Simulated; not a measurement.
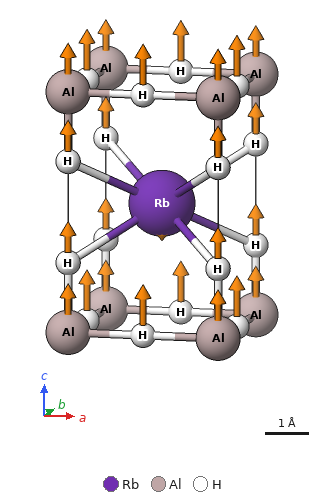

The lowest optical mode of crystalline RbAlH4 (a generated structure), space group P4/mmm (No. 123), at the zone centre. The orange arrows give the relative displacements of the atoms. A ball-and-stick model of the cell of the calculation, seen slightly off an axis.

Theory: DFT PBE, scalar-relativistic, plane waves, PAW.

Input file:
```yaml
crystal:
  lattice:
    - [3.6604388739, 0.0, 0.0]
    - [0.0, 3.6604388739, 0.0]
    - [0.0, 0.0, 5.7662654503]
  atoms:
    - { symbol: Rb, position: [0.5, 0.5, 0.5] }
    - { symbol: Al, position: [0.0, 0.0, 0.0] }
    - { symbol: H, position: [0.0, 0.0, 0.7104407285] }
    - { symbol: H, position: [0.5, 0.0, 0.0] }
    - { symbol: H, position: [0.0, 0.5, 0.0] }
    - { symbol: H, position: [0.0, 0.0, 0.2895592715] }
basis:
  ecutwfc: 420
kpoints:
  mp_grid: { grid: [8, 8, 6] }
hamiltonian:
  xc: pbe
scf:
  occupations: { method: fixed }
output:
  eigenvalues: true
phonons:
  method: dfpt
  dielectric: true
  rigid_motions: translations
  eigenvectors: true
  qmesh: [2, 2, 1]
  temperatures: { t_max: 1000, t_step: 100 }
  qpath:
    path:
      - [[0.0, 0.0, 0.0], [0.0, 0.5, 0.0], [0.5, 0.5, 0.0], [0.0, 0.0, 0.0], [0.0, 0.0, 0.5], [0.0, 0.5, 0.5], [0.5, 0.5, 0.5], [0.0, 0.0, 0.5]]
      - [[0.0, 0.5, 0.0], [0.0, 0.5, 0.5]]
      - [[0.5, 0.5, 0.0], [0.5, 0.5, 0.5]]
    npoints: 8
```

Launched with:
```bash
dft run input.yaml --threads 1 --pin off --max-ram 2048MiB --backend cpu --events-out ev --progress --plain --runs-dir out
```

Frequencies are those without the non-analytic (LO–TO) term.

Is this crystal at a minimum with respect to the drawn distortion?

Yes: this softest mode has a real frequency, and so have all others here. That speaks for this wave vector alone: the rest of the zone isn't judged here. This is the A₂u mode at 72 cm⁻¹, the lowest optical level, infrared-active by symmetry. The H (2f) and H (2g) and Al sublattices move against the Rb sublattice, along c; the kinetic energy is shared as Al 61 %, Rb 26 %, H 13 %. Its infrared intensity is 2.9 (D/Å)²/amu.

Run time: the PBE phonon run behind this took 6.2 min of wall time on one thread of Arm Neoverse V1, with a peak memory of 0.92 GiB. The host was shared, and the program was a development build.
